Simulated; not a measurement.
Consider Zn5CdTe6.

The calculation's input:

```
crystal:
  lattice:
    - [4.4148632, 0.0, 0.0]
    - [0.0, 4.4148632, 0.0]
    - [0.0, 0.0, 18.809343]
  atoms:
    - { symbol: Zn, position: [0.5, 0.5, 0.175264] }
    - { symbol: Zn, position: [0.0, 0.0, 0.337637] }
    - { symbol: Zn, position: [0.5, 0.5, 0.5] }
    - { symbol: Zn, position: [0.0, 0.0, 0.662363] }
    - { symbol: Zn, position: [0.5, 0.5, 0.824736] }
    - { symbol: Cd, position: [0.0, 0.0, 0.0] }
    - { symbol: Te, position: [0.5, 0.0, 0.25648] }
    - { symbol: Te, position: [0.0, 0.5, 0.418818] }
    - { symbol: Te, position: [0.5, 0.0, 0.581182] }
    - { symbol: Te, position: [0.0, 0.5, 0.74352] }
    - { symbol: Te, position: [0.5, 0.0, 0.905391] }
    - { symbol: Te, position: [0.0, 0.5, 0.094609] }
basis:
  ecutwfc: 420
kpoints:
  mp_grid: { grid: [6, 6, 2] }
  band_path:
    path:
      - [[0.0, 0.0, 0.0], [0.0, 0.5, 0.0], [0.5, 0.5, 0.0], [0.0, 0.0, 0.0], [0.0, 0.0, 0.5], [0.0, 0.5, 0.5], [0.5, 0.5, 0.5], [0.0, 0.0, 0.5]]
      - [[0.0, 0.5, 0.0], [0.0, 0.5, 0.5]]
      - [[0.5, 0.5, 0.0], [0.5, 0.5, 0.5]]
    npoints: 10
hamiltonian:
  xc: pbe
scf:
  occupations: { method: gaussian, width: 0.02 }
  n_extra_bands: 30
output:
  forces: true
  stress: true
  eigenvalues: true
  populations: true
  dos: { projected: true, de: 0.02, nscf_kmesh: { grid: [9, 9, 3] } }
  bader: false
  write_density: true
  write_potential: true
  elf: true
  volumetric_format: npy
```

Command:

```sh
dft run input.yaml --threads 4 --pin off --max-ram 8192MiB --backend cpu --events-out ev --progress --plain --runs-dir out
```

Below, planes, directions and counts refer to the conventional cell (a = 4.41 Å, b = 4.41 Å, c = 18.81 Å, α = 90.00°, β = 90.00°, γ = 90.00°).

Space group P-4m2; a structure generated by program, which may or may not match a known phase.

All numbers below come from DFT PBE, scalar-relativistic, plane waves, PAW.

What can the converged valence pseudo-density and electron localisation function tell about the bonding?

Answer. Zn–Te (2.68 Å): ρ is about 0.39 e/Å³ halfway, with its minimum of 0.35 e/Å³ about 1.2 Å from Zn; the ELF peaks at about 0.70 in the valence shell of Te, 1.2 Å from its nucleus, and is about 0.65 at the midpoint.
Cd–Te (2.84 Å): ρ at the midpoint is about 0.34 e/Å³; the ELF peaks at about 0.65 in the valence shell of Te, 1.2 Å from its nucleus, and is about 0.50 at the midpoint.

Does the calculation give a band gap?

Answer. It is gapped, with a Kohn–Sham gap of 0.93 eV at the computed k-points (the band edges may lie off the mesh, which would make the gap smaller).

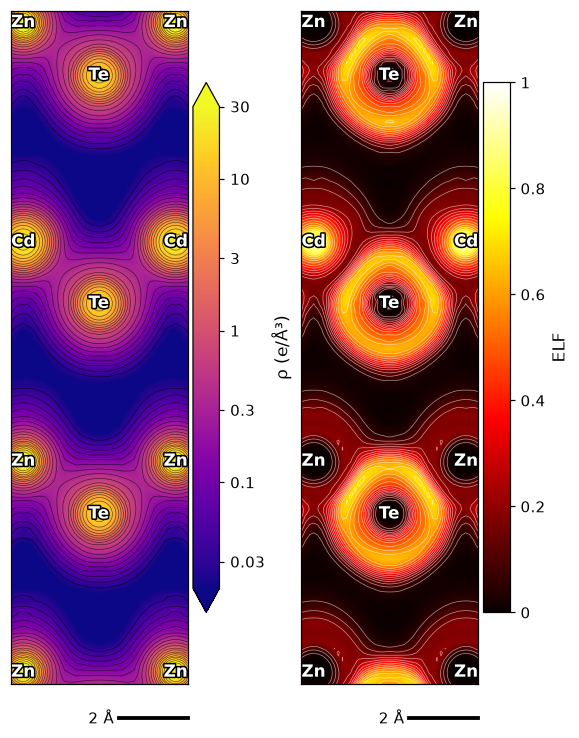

Computed valence pseudo-density and electron localisation function on the (010) plane of the conventional cell, in this order. 

The density is the valence pseudo-density of a PAW calculation; it isn't the true density close to the nuclei.

The PBE single point behind this (12 atoms in its input) needed 64 s on 4 threads of Intel Xeon 6975P-C (Granite Rapids), with a peak memory of 2.8 GiB. The host was shared, and the program was a development build.
